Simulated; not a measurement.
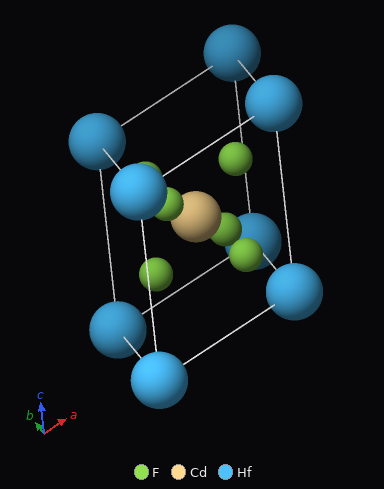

Spheres-only representation of a periodic structure, projected slightly off an axis. The wireframe shows the simulation cell.

```
CELL_PARAMETERS angstrom
0.00000 4.20997 4.20997
4.20997 0.00000 4.20997
4.20997 4.20997 0.00000
ATOMIC_POSITIONS crystal
F 0.24491 0.24491 0.75509
F 0.75509 0.75509 0.24491
F 0.75509 0.24491 0.24491
F 0.24491 0.75509 0.75509
F 0.24491 0.75509 0.24491
F 0.75509 0.24491 0.75509
Cd 0.50000 0.50000 0.50000
Hf 0.00000 0.00000 0.00000
```

Setup: DFT, PAW plane waves, PBEsol; wavefunction cutoff 420 eV, the zone sampled with 5×5×5 points, Fermi-Dirac smearing of 0.1 eV, no spin polarisation.

Q: What net charge does each kind of atom have (Bader)?

A: Hf +2.83 e; Cd +1.53 e; F -0.73 e.

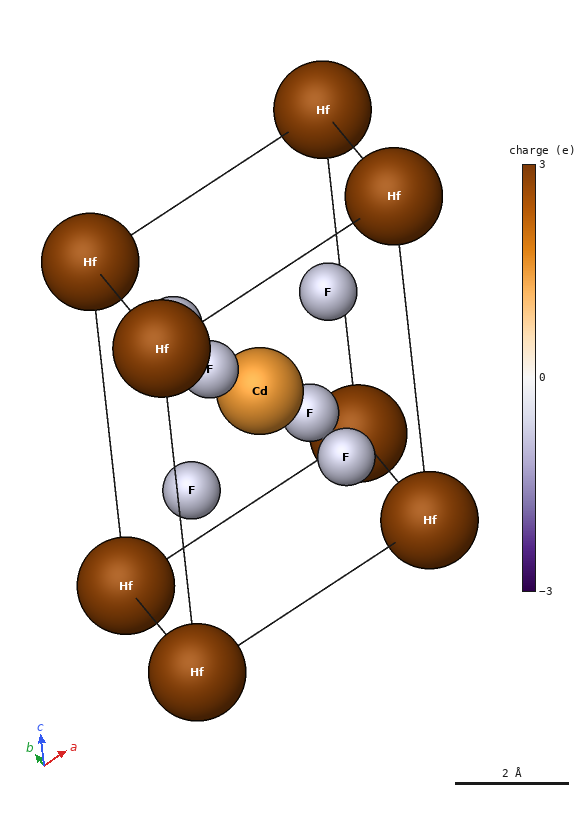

The atoms coloured by those charges.

The model is a generated cell, made by putting these elements into a known structure type (the compound may or may not exist in this form); its atoms and cell weren't optimised. A calculation with the program used it as input.

At this level of theory the cell isn't at rest (forces up to 1.8 eV/Å), so its distances can differ from those at equilibrium, the more so the softer the solid.

Time and hardware: the run behind this (8 atoms in its input) took 2.1 min on one thread (processor not recorded). Command: `dft run input.yaml --threads 1 --pin off --max-ram 2560MiB --backend cpu --events-out ev --progress --plain --runs-dir out`. The program was a development build.
